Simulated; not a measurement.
```
La Ru
1.0
     7.67785    0.00000    0.00000
     0.00000    7.67785    0.00000
     0.00000    0.00000    7.67785
La Ru
8 16
Direct
  0.50000 0.00000 0.00000
  0.00000 0.50000 0.00000
  0.00000 0.00000 0.50000
  0.50000 0.50000 0.50000
  0.75000 0.25000 0.25000
  0.25000 0.75000 0.25000
  0.25000 0.25000 0.75000
  0.75000 0.75000 0.75000
  0.12500 0.12500 0.12500
  0.62500 0.62500 0.12500
  0.62500 0.12500 0.62500
  0.12500 0.62500 0.62500
  0.12500 0.37500 0.37500
  0.62500 0.87500 0.37500
  0.62500 0.37500 0.87500
  0.12500 0.87500 0.87500
  0.37500 0.37500 0.12500
  0.87500 0.87500 0.12500
  0.87500 0.37500 0.62500
  0.37500 0.87500 0.62500
  0.37500 0.12500 0.37500
  0.87500 0.62500 0.37500
  0.87500 0.12500 0.87500
  0.37500 0.62500 0.87500
```

Space group Fd-3m; built by placing these elements on a known structure type; computed without spin polarisation; Hubbard U of 2.78 eV on Ru d only.

Level of theory: DFT, PAW plane waves, r2SCAN+U.

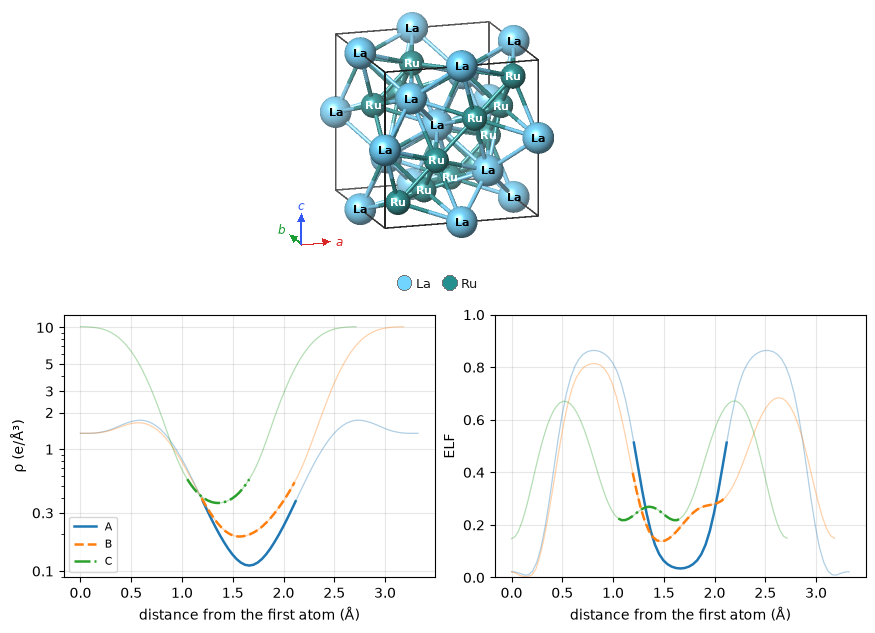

LaRu2. Valence pseudo-density and electron localisation function along straight lines between neighbouring atoms. Thin, pale parts lie inside the atomic spheres. The structure is drawn too.

The density is the valence pseudo-density of a PAW calculation; it isn't the true density close to the nuclei.

Q: Which curve belongs to which contact (La–La, La–Ru and Ru–Ru)? The first atom named is at distance zero.

A: Curve A: La–La (3.32 Å): the density is about 0.11 e/Å³ at the midpoint; the ELF is about 0.05 at the midpoint (no localised pair shows between them). Curve B: La–Ru (3.18 Å): ρ is about 0.19 e/Å³ halfway; the ELF is about 0.15 at the midpoint: no localised pair shows between them. Curve C: Ru–Ru (2.71 Å): ρ at the midpoint is about 0.36 e/Å³; the ELF is about 0.25 at the midpoint: no localised pair shows between them.

Cost: the run behind this (6 atoms in its input) took 41 s (wall time) on 2 threads of Intel Xeon 6975P-C (Granite Rapids), with a peak memory of 1 GiB. Launch command: `dft run input.yaml --threads 2 --pin off --max-ram 3584MiB --backend cpu --events-out ev --progress --plain --runs-dir out`. The host was shared with other jobs. The program was a development build.
